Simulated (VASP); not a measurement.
Consider Rh.

```yaml
crystal:
  lattice:
    - [2.63345, 0.00000, 0.00000]
    - [0.00000, 2.63345, 0.00000]
    - [0.00000, 0.00000, 2.63345]
  atoms:
    - { symbol: Rh, position: [0.00000, 0.00000, 0.00000] }
```

Space group Pm-3m; a generated structure, not necessarily the stable one; changed on purpose from its base cell (volume × 1.12); computed pressure about −16 GPa in this cell; spin-polarised.

Method: Kohn-Sham DFT of a periodic cell, PBE, VASP PAW PBE potentials, recommended (VASP 6.6.1).

Question: Predict the valence pseudo-density between the atoms.

Answer: Rh–Rh (2.63 Å): ρ at the midpoint is about 0.38 e/Å³.

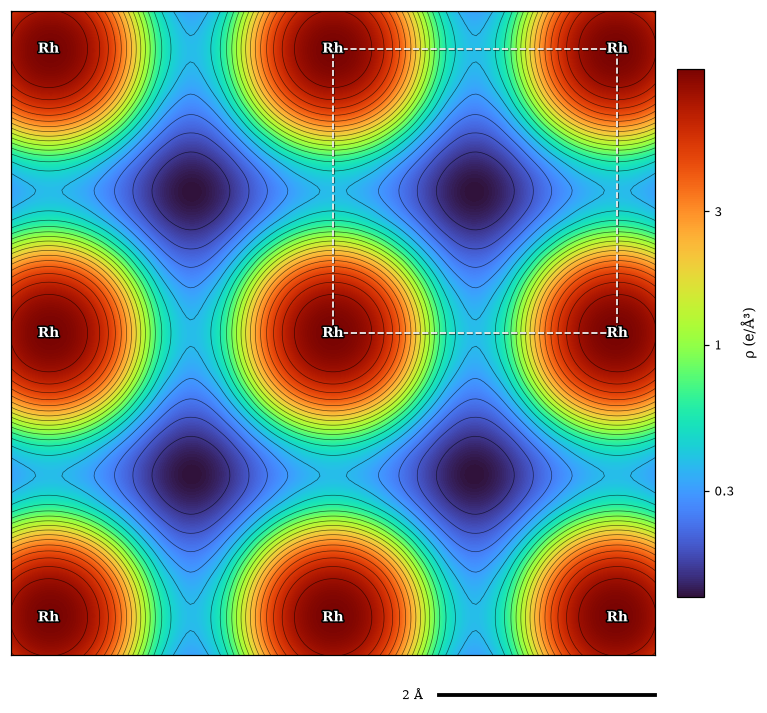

Computed valence pseudo-density on the (100) plane of the conventional cell. 

In a PAW calculation such maps are meaningful between the atoms, not at the nuclei.

Run time: the PBE single point behind this took 2.4 min on one MPI rank of AMD EPYC 7R13 (Zen 3). Command: `mpirun -np 1 vasp_std > vasp.out`. The host was shared, so the time is rough.
